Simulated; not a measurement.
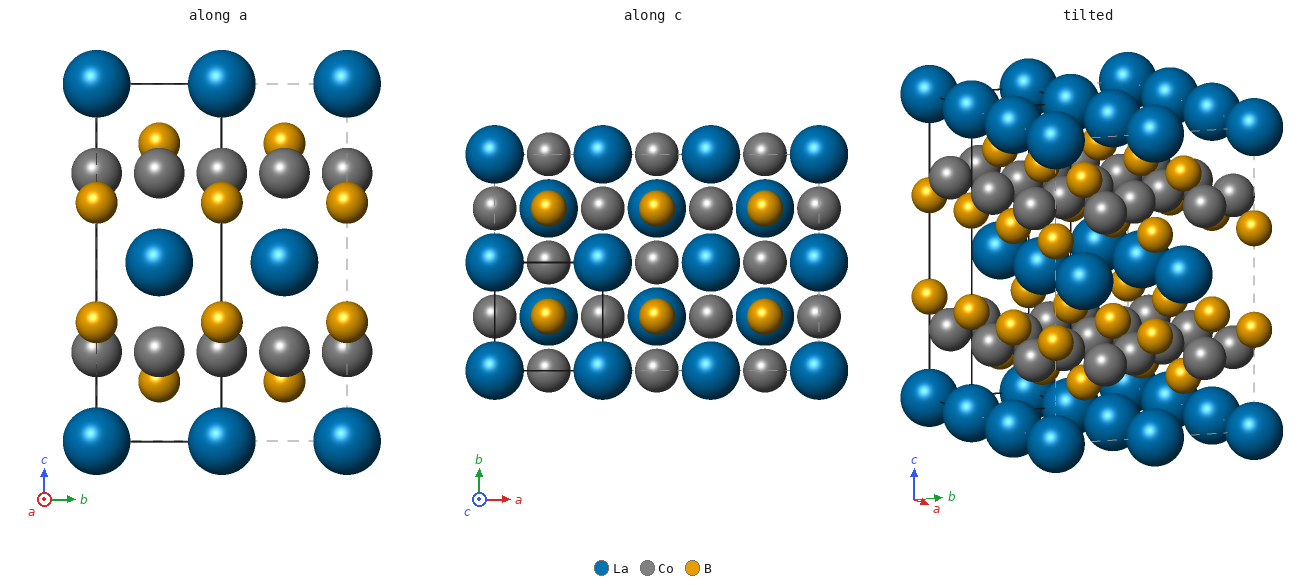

A spheres-only rendering, viewed along the a axis, along the c axis and slightly off an axis. Solid lines give the conventional unit cell, repeated here 3×2×1 times. Cell: a = 3.597 Å, b = 3.597 Å, c = 10.265 Å, α = 90.00°, β = 90.00°, γ = 90.00°.

Describe the crystal.

- Its composition is LaCo₂B₂.
- It belongs to space group I4/mmm (No. 139) and has a body-centred tetragonal lattice.
- It belongs to the family called ThCr₂Si₂ type.
- Atoms per cell: 10 (2 La, 4 Co, 4 B).
- The coordination shell of La holds ten B and eight Co (about 3.1 to 3.4 Å to B, 3.1 Å to Co). B is coordinated by five La and four Co (about 3.1 to 3.4 Å to La, 2.0 Å to Co). Some metal-metal contacts may not be counted.

It goes back to a structure type known for this compound. Earlier steps of the study may have refined or changed the cell and positions. It was the input of a calculation with the program.

Cost: the PBE single point behind this (5 atoms in its input) needed 2.2 s on 4 threads of Intel Xeon Platinum 8488C (Sapphire Rapids), with a peak memory of 0.57 GiB. The host was shared, so the time is rough. The program was a development build.
